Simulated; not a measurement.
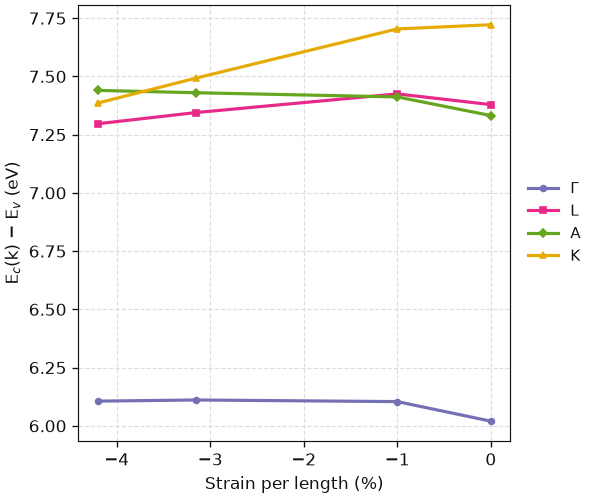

Lowest conduction level at each named k point, counted from the valence-band top at Γ. The names follow the standardised cell of this lattice; in reduced coordinates of the cell that was run, L is (0.5, 0, 0.5), A is (0, 0, 0.5) and K is (0.333, 0.333, 0).

System: wurtzite LiCl, space group P6_3mc (No. 186), 4 atoms in the cell, relaxed with r2SCAN; unstrained, a = 3.894 Å, c = 6.224 Å (hexagonal axes). The cell is strained biaxially in the xy plane; the length along z and the atoms are relaxed again with r2SCAN. Points keep the names and reduced coordinates of the unstrained primitive cell. Computed with an electronic-structure code: PBE, built-in PAW set, no spin polarisation, no spin-orbit coupling, 12×12×4 k mesh, 420 eV cutoff, Fermi-Dirac smearing of 0.02 eV.

**How does each level move from −4.2 % to 0 %?**

Γ falls by 0.09 eV, L goes from 7.30 through a maximum of 7.43 eV near −1 % to 7.38 eV, A falls by 0.11 eV and K rises by 0.33 eV.

**How fast do the levels move with strain?**

Straight lines through the points have slopes of −22 at A and +84 at K (meV for each 1 % of strain). The points bend away from straight lines by up to 0.04 eV, so these are means over the range. No slope is given for Γ and L, where the curve bends too much.

**Which of these conduction levels is lowest, and does that change?**

The lowest is the one at Γ, over the whole range, so among these points the gap stays direct.

The values:
| strain | Γ (eV) | L (eV) | A (eV) | K (eV) |
| --- | --- | --- | --- | --- |
| −4.2 % | 6.11 | 7.30 | 7.44 | 7.39 |
| −3.15 % | 6.11 | 7.34 | 7.43 | 7.49 |
| −1 % | 6.10 | 7.43 | 7.41 | 7.70 |
| 0 % | 6.02 | 7.38 | 7.33 | 7.72 |

The valence top at Γ is twofold at −4.2 % and single at 0 %, so the reference level changes its character along the series. LDA, GGA and most meta-GGA functionals understate gaps. The usual form of LiCl is rocksalt.

Timing: 4 timed runs behind this (PBE single point; inputs of 4 atoms) took 2.5 to 2.8 s of wall time each, on 4 threads of Arm Neoverse V1 (where recorded). Launch command of the longest: `dft run input.yaml --threads 4 --pin off --max-ram 3686MiB --backend cpu --events-out ev --progress --plain --runs-dir out`. Some hosts were shared, so the times are rough. The program was a development build.
